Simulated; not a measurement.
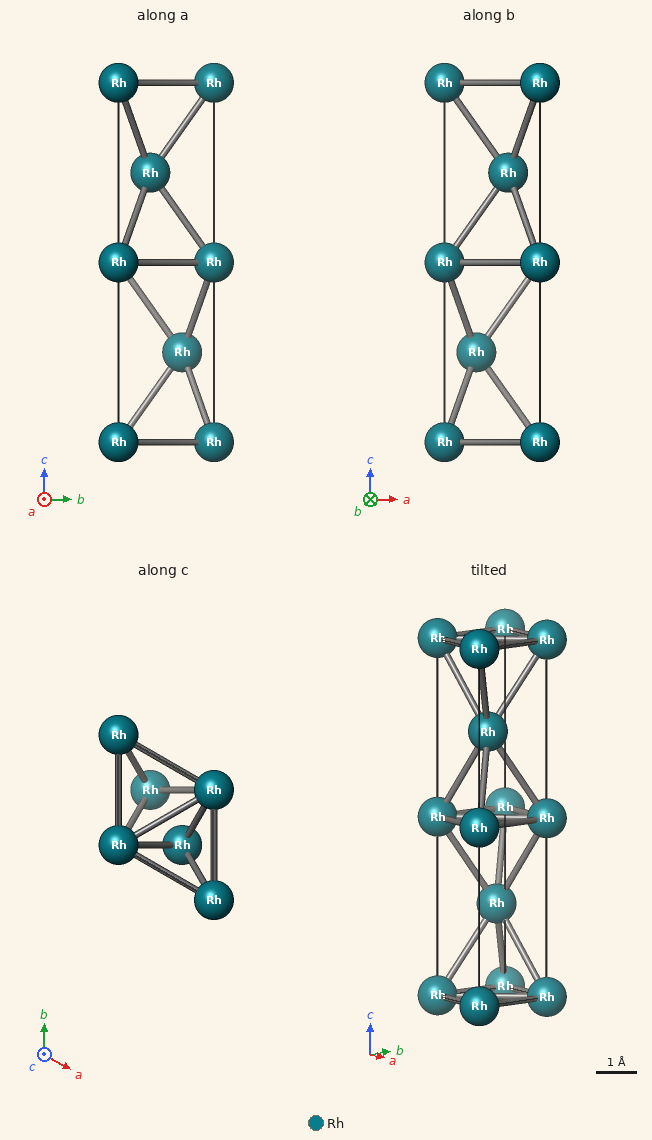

This ball-and-stick model is shown along the a axis, along the b axis, along the c axis and slightly off an axis. The edges of the conventional unit cell are marked.

Lattice parameters: a = 2.766 Å, b = 2.766 Å, c = 9.018 Å, α = 90.00°, β = 90.00°, γ = 120.00°.

Reconstruct the structure as a table of Wyckoff sites.

Space group P6_3/mmc (No. 194).
| atom | site | x | y | z |
| --- | --- | --- | --- | --- |
| Rh | 2a | 0.0000 | 0.0000 | 0.0000 |
| Rh | 2c | 0.3333 | 0.6667 | 0.2500 |

The cell started as a structure type filled with this element by a generator (whether the element takes this form wasn't checked). Earlier steps of the study may have refined or changed the cell and positions. It was run through an electronic-structure code as a DFT input.

At this level of theory the cell isn't at rest (stretched, at -8 GPa), so its distances can differ from those at equilibrium, the more so the softer the solid.

The RPBE equation of state behind this (4 atoms in its input) took 3.2 s of wall time on 2 threads of Arm Neoverse V2. The host was shared, and the program was a development build.
